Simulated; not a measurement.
System: ZrO₂.

How it was computed, with an electronic-structure code: relaxed lattice of one prototype by several density functionals, zero stress, symmetry kept, spin-unpolarised plane waves.

| setting | value |
| --- | --- |
| prototype | tetragonal host |
| atoms in cell | 6 |
| periodic directions | 3 |

Predict the volume per atom by functional. The cases: PBEsol; r2SCAN; PBE.

PBEsol gives 11.087 Å³, r2SCAN 11.297 Å³ and PBE 11.544 Å³. The lattice constant a, in Å, is 3.584 for PBEsol, 3.601 for r2SCAN and 3.621 for PBE. The lattice constant c, in Å, is 5.177 for PBEsol, 5.227 for r2SCAN and 5.283 for PBE.

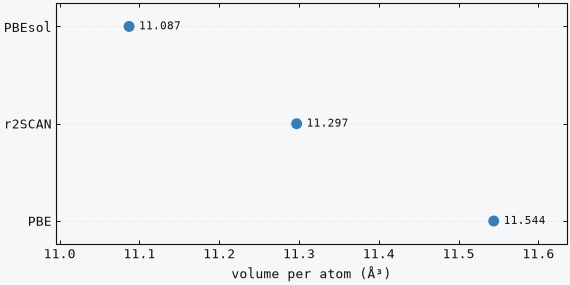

Timing: 3 timed runs behind this (inputs of 6 atoms) took 9.4 to 16 s of wall time each, on 2 threads of AMD EPYC 7R13 (Zen 3). The machines were shared, so the times are rough. The program was a development build.
